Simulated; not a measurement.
## What a change does: geometry relaxation on AlP

System: AlP (4 atoms in the cell).
Method of run 1: DFT, PBEsol, plane waves, PAW, no spin polarisation.

The structure was built on a prototype by a generator. The geometry comes from this level: PBE. Text and figures count atoms from 1; the logs count them from 0 in places.

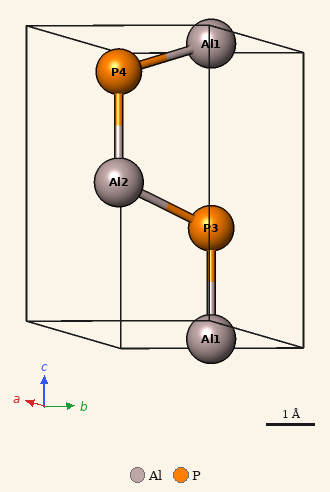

Figure 1. The starting structure (ball-and-stick view of the cell of the calculation, seen at an oblique angle; atoms are numbered from 1 in the order of the input). An atom can appear more than once, as a periodic image. Near neighbours in the periodic cell (some may lie outside the picture): Al has 4 P at 2.38 to 2.39 Å; P has 4 Al at 2.38 to 2.39 Å.

**The input, run 1**
```yaml
crystal:
  lattice:
    - [3.8875255244, 0.0, 0.0]
    - [-1.9437627622, 3.366695862, 0.0]
    - [0.0, 0.0, 6.382382415]
  atoms:
    - { symbol: Al, position: [0.3333333333, 0.6666666667, 6.25393e-05] }
    - { symbol: Al, position: [0.6666666667, 0.3333333333, 0.5000625393] }
    - { symbol: P, position: [0.3333333333, 0.6666666667, 0.3749374607] }
    - { symbol: P, position: [0.6666666667, 0.3333333333, 0.8749374607] }
kpoints:
  mp_grid: { grid: [12, 12, 4] }
hamiltonian:
  xc: pbesol
scf:
  occupations: { method: fermi_dirac, width: 0.02 }
relax:
  f_tol: 0.005
  cell: {}
output:
  write_density: true
  write_potential: true
  elf: true
  volumetric_format: npy
```

Command:
```bash
dft run input.yaml --threads 2 --pin off --max-ram 2211MiB --backend cpu --events-out ev --progress --plain --runs-dir out
```

Hardware: 2 threads of Arm Neoverse V1, 24 GiB of memory available, shared host.

**Output, shortened to warnings, some set-up lines, iterations and results (run 1)**
```
Basis set: ecut = 420 eV, 1665 PW (Γ), exchange–correlation on 54×54×90 points (8 copies of the dense FFT grid, shifted against one another)
Symmetry: 12 space group operations
k-points: 57 of 576 (time reversal used)
Initial density: superposition of atomic densities (neutral atoms: chi_scale 0, normalization atom), corrected by the library's trained network
[...]
SCF iter   1: F=—  HF=-2531.455270 eV  |F-HF|=—  |Δ(HF+E_count)|=         —  Δρ=3.45e-3  dr2=1.79e-2  ethr=1.77e-3  ⟨swp⟩=7.7  Hψ=5653  notcnv=0
SCF iter   2: F=—  HF=-2531.450218 eV  |F-HF|=—  |Δ(HF+E_count)|=   5.05e-3  Δρ=1.02e-3  dr2=8.72e-4  ethr=1.12e-4  ⟨swp⟩=3.0  Hψ=1856  notcnv=0
SCF iter   3: F=—  HF=-2531.450189 eV  |F-HF|=—  |Δ(HF+E_count)|=   2.98e-5  Δρ=3.99e-4  dr2=1.30e-4  ethr=5.45e-6  ⟨swp⟩=2.2  Hψ=1081  notcnv=0
SCF iter   4: F=—  HF=-2531.450214 eV  |F-HF|=—  |Δ(HF+E_count)|=   2.51e-5  Δρ=5.87e-5  dr2=1.71e-6  ethr=8.10e-7  ⟨swp⟩=2.1  Hψ=1139  notcnv=0
SCF iter   5: F=—  HF=-2531.450188 eV  |F-HF|=—  |Δ(HF+E_count)|=   2.52e-5  Δρ=3.87e-6  dr2=2.20e-8  ethr=1.07e-8  ⟨swp⟩=2.7  Hψ=1155  notcnv=0
[... 16 lines ...]
SCF iter   2: F=—  HF=-2531.459317 eV  |F-HF|=—  |Δ(HF+E_count)|=   2.85e-5  Δρ=7.34e-6  dr2=7.52e-9  ethr=2.09e-10  ⟨swp⟩=2.8  Hψ=1303  notcnv=0
SCF iter   3: F=—  HF=-2531.459317 eV  |F-HF|=—  |Δ(HF+E_count)|=   3.78e-8  Δρ=1.03e-6  dr2=6.34e-10  ethr=4.70e-11  ⟨swp⟩=2.6  Hψ=1203  notcnv=0
SCF iter   4: F=-2531.459317 eV  HF=-2531.459317 eV  |F-HF|=1.32e-11  |Δ(HF+E_count)|=  4.15e-10  Δρ=1.63e-7  dr2=9.91e-12  ethr=1.00e-12  ⟨swp⟩=6.7  Hψ=4575  notcnv=0
SCF 4 converged in 4 iterations: F = -2531.459317 eV  dr2 = 9.91e-12
relax step   4: F+E_penalty+E_count = -2531.45931744 eV  Δ(F+E_penalty+E_count) = +2.922e-4 eV  max|allowed force component| = 3.332e-4 eV/Å  Δτ_max = 0.0000 Å  P = +0.005 …
basis re-selected at this cell: Δ(F+E_penalty+E_count) = +2.922e-4 eV, ΔP = -0.007 GPa vs the last step (what re-selecting the basis moved, of the pressure what is left beyond the Pulay correction that the steps carried, after the strain that the cell walked since its last selection, with what the …
SCF converged after 4 iterations
Free energy (F): -2531.459317 eV
Harris-Foulkes:  -2531.459317 eV  (|F-HF|=1.32e-11)
Internal energy: -2531.459317 eV  (E = F + TS)
E sigma→0 (E₀):  -2531.459317 eV
Fermi energy:    5.950545 eV
--- Per-component energies (eV) ---
  E_band       = 7.816907
  E_kinetic    = 187.051601
  E_local      = -166.123633  (includes V_loc(G=0)·N_el)
  E_nonlocal   = 89.700487
  E_hartree    = 49.975620
  E_xc         = -200.991819
  E_vxc        = -179.914603  (∫ρ·V_xc dr)
  E_paw        = -2018.121413  (= ΣΔE_a)
  E_vpaw       = -22.848203  (= ΣTr[D̂ρ^β])
  E_aug_tail   = 0.000001  (compensation charges beyond the density's cutoff)
  E_ewald      = -473.080633
  E_core_change = 0.130470  (= ΣΔE_core)
  E_smearing   = -0.000000  (= −TS)
  E_closure    = 0.000000  (closes the sum)
  Σ components = -2531.459317   (vs F -2531.459317, Δ=0.00e0)
--- Forces (eV/Å), atoms counted from 1 ---
  atom   1  Al     0.00000000    -0.00000000    -0.00033408
  atom   2  Al    -0.00000000     0.00000000    -0.00033408
  atom   3  P      0.00000000    -0.00000000     0.00033231
  atom   4  P     -0.00000000     0.00000000     0.00033231
  max |Σ_I F_I| component: 3.54e-6 eV/Å
--- Stress (GPa, compression-positive) ---
        0.006936       0.000000      -0.000000
       -0.000000       0.006936       0.000000
       -0.000000       0.000000       0.000928
  P = ⅓ Tr σ = 0.0049 GPa (0.049 kbar)
--- Relaxed structure (3 steps of the walk, 3 accepted, 1 SCFs on fresh bases) ---
  F+E_penalty+E_count = -2531.45931744 eV   max|allowed force component| = 3.332e-4 eV/Å   (the final SCF, on the basis selected at the relaxed cell)
  cell:  # Å, volume = 81.8401 Å³
    - [3.8610704118459154, -4.567330976726143e-34, 0.0]
    - [-1.9305352059229577, 3.3437850624590073, 3.955424653336432e-34]
    - [-4.686537221160923e-35, 7.4984595538574765e-34, 6.3389914143866655]
  atoms:
    - { symbol: Al, position: [0.33333333333333337, 0.6666666666666667, 9.142394749930343e-5] }
[...]
```

Run 2 used a changed input.

**The two runs side by side**

```tsv
quantity	run 1	run 2
outcome	converged	converged
free energy per atom (eV)	−632.8648	−620.0179
gap on the mesh (eV)	1.83	1.79
pressure (GPa)	0.00	−0.01
volume per atom (Å³)	20.46	20.06
largest force (eV/Å)	0.000	0.002
SCF iterations	18	23
irreducible k-points	57	57
wall time (shared host)	14 s	16 s
```

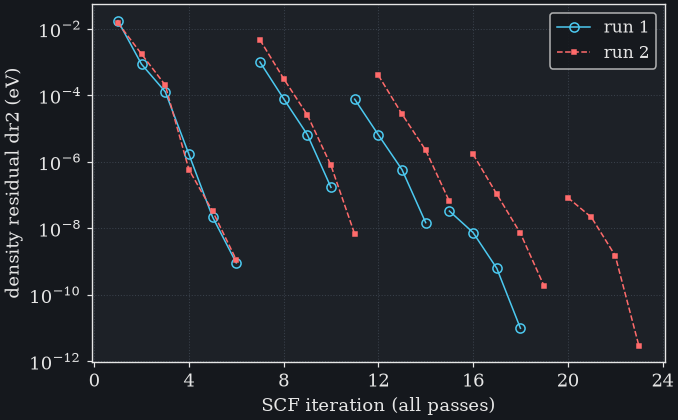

Figure 2. Convergence of the two runs: density residual dr2 against the SCF iteration. A break in a curve parts two SCF passes. Run 1 takes 18 iterations in all, and run 2 takes 23.

Which change of the input explains these differences?

The change (lines with − go, lines with + come):
```diff
-  xc: pbesol
+  xc: lda
```

The total energies belong to different methods, so their difference says nothing on which is more stable or more accurate. The gap on the mesh goes from 1.83 to 1.79 eV. The volume per atom goes from 20.46 to 20.06 Å³. The functional changes from PBEsol to LDA. The SCF takes 23 iterations over all geometry steps against 18.

**Output, shortened to warnings, some set-up lines, iterations and results (run 2)**
```
Basis set: ecut = 420 eV, 1665 PW (Γ)
Symmetry: 12 space group operations
k-points: 57 of 576 (time reversal used)
Initial density: superposition of atomic densities (neutral atoms: chi_scale 0, normalization atom), corrected by the library's trained network
[...]
SCF iter   1: F=—  HF=-2480.040269 eV  |F-HF|=—  |Δ(HF+E_count)|=         —  Δρ=4.19e-3  dr2=1.53e-2  ethr=1.77e-3  ⟨swp⟩=7.8  Hψ=5681  notcnv=0
SCF iter   2: F=—  HF=-2480.035968 eV  |F-HF|=—  |Δ(HF+E_count)|=   4.30e-3  Δρ=1.88e-3  dr2=1.77e-3  ethr=9.55e-5  ⟨swp⟩=2.8  Hψ=1714  notcnv=0
SCF iter   3: F=—  HF=-2480.035617 eV  |F-HF|=—  |Δ(HF+E_count)|=   3.51e-4  Δρ=5.38e-4  dr2=2.06e-4  ethr=1.11e-5  ⟨swp⟩=2.5  Hψ=1189  notcnv=0
SCF iter   4: F=—  HF=-2480.035580 eV  |F-HF|=—  |Δ(HF+E_count)|=   3.73e-5  Δρ=3.21e-5  dr2=5.93e-7  ethr=1.29e-6  ⟨swp⟩=2.2  Hψ=1033  notcnv=0
SCF iter   5: F=—  HF=-2480.035582 eV  |F-HF|=—  |Δ(HF+E_count)|=   1.92e-6  Δρ=7.67e-6  dr2=3.31e-8  ethr=3.71e-9  ⟨swp⟩=2.9  Hψ=1351  notcnv=0
[... 23 lines ...]
SCF iter   2: F=—  HF=-2480.071559 eV  |F-HF|=—  |Δ(HF+E_count)|=   1.01e-6  Δρ=1.72e-5  dr2=2.15e-8  ethr=5.31e-10  ⟨swp⟩=2.4  Hψ=1039  notcnv=0
SCF iter   3: F=—  HF=-2480.071559 eV  |F-HF|=—  |Δ(HF+E_count)|=   8.54e-8  Δρ=1.30e-6  dr2=1.53e-9  ethr=1.34e-10  ⟨swp⟩=2.1  Hψ=1145  notcnv=0
SCF iter   4: F=-2480.071559 eV  HF=-2480.071559 eV  |F-HF|=1.82e-12  |Δ(HF+E_count)|=  3.73e-10  Δρ=1.22e-7  dr2=2.98e-12  ethr=1.00e-12  ⟨swp⟩=7.0  Hψ=4839  notcnv=0
SCF 5 converged in 4 iterations: F = -2480.071559 eV  dr2 = 2.98e-12
relax step   5: F+E_penalty+E_count = -2480.07155917 eV  Δ(F+E_penalty+E_count) = +7.304e-4 eV  max|allowed force component| = 2.422e-3 eV/Å  Δτ_max = 0.0000 Å  P = -0.013 …
basis re-selected at this cell: Δ(F+E_penalty+E_count) = +7.304e-4 eV, ΔP = -0.014 GPa vs the last step (what re-selecting the basis moved, of the pressure what is left beyond the Pulay correction that the steps carried, after the strain that the cell walked since its last selection, with what the …
SCF converged after 4 iterations
Free energy (F): -2480.071559 eV
Harris-Foulkes:  -2480.071559 eV  (|F-HF|=1.82e-12)
Internal energy: -2480.071559 eV  (E = F + TS)
E sigma→0 (E₀):  -2480.071559 eV
Fermi energy:    5.999553 eV
--- Per-component energies (eV) ---
  E_band       = 8.134310
  E_kinetic    = 189.085985
  E_local      = -167.312232  (includes V_loc(G=0)·N_el)
  E_nonlocal   = 93.470119
  E_hartree    = 49.632353
  E_xc         = -201.871227
  E_vxc        = -181.388861  (∫ρ·V_xc dr)
  E_paw        = -1967.188389  (= ΣΔE_a)
  E_vpaw       = -24.985410  (= ΣTr[D̂ρ^β])
  E_aug_tail   = -0.000001  (compensation charges beyond the density's cutoff)
  E_ewald      = -476.234303
  E_core_change = 0.346136  (= ΣΔE_core)
  E_smearing   = -0.000000  (= −TS)
  E_closure    = -0.000000  (closes the sum)
  Σ components = -2480.071559   (vs F -2480.071559, Δ=0.00e0)
--- Forces (eV/Å), atoms counted from 1 ---
  atom   1  Al    -0.00000000     0.00000000     0.00242237
  atom   2  Al     0.00000000    -0.00000000     0.00242237
  atom   3  P     -0.00000000     0.00000000    -0.00242232
  atom   4  P      0.00000000    -0.00000000    -0.00242232
  max |Σ_I F_I| component: 1.02e-7 eV/Å
--- Stress (GPa, compression-positive) ---
       -0.009187      -0.000000       0.000000
       -0.000000      -0.009187       0.000000
       -0.000000       0.000000      -0.020390
  P = ⅓ Tr σ = -0.0129 GPa (-0.129 kbar)
--- Relaxed structure (4 steps of the walk, 4 accepted, 1 SCFs on fresh bases) ---
  F+E_penalty+E_count = -2480.07155917 eV   max|allowed force component| = 2.422e-3 eV/Å   (the final SCF, on the basis selected at the relaxed cell)
  cell:  # Å, volume = 80.2262 Å³
    - [3.834907830091743, -9.134661953452286e-34, 2.283665488363072e-34]
    - [-1.9174539150458716, 3.321127602031307, 2.319163827487842e-34]
    - [4.686537221160923e-34, -5.623844665393107e-34, 6.299059183930583]
  atoms:
    - { symbol: Al, position: [0.33333333333333337, 0.6666666666666667, 0.0001219943197284254] }
[...]
```
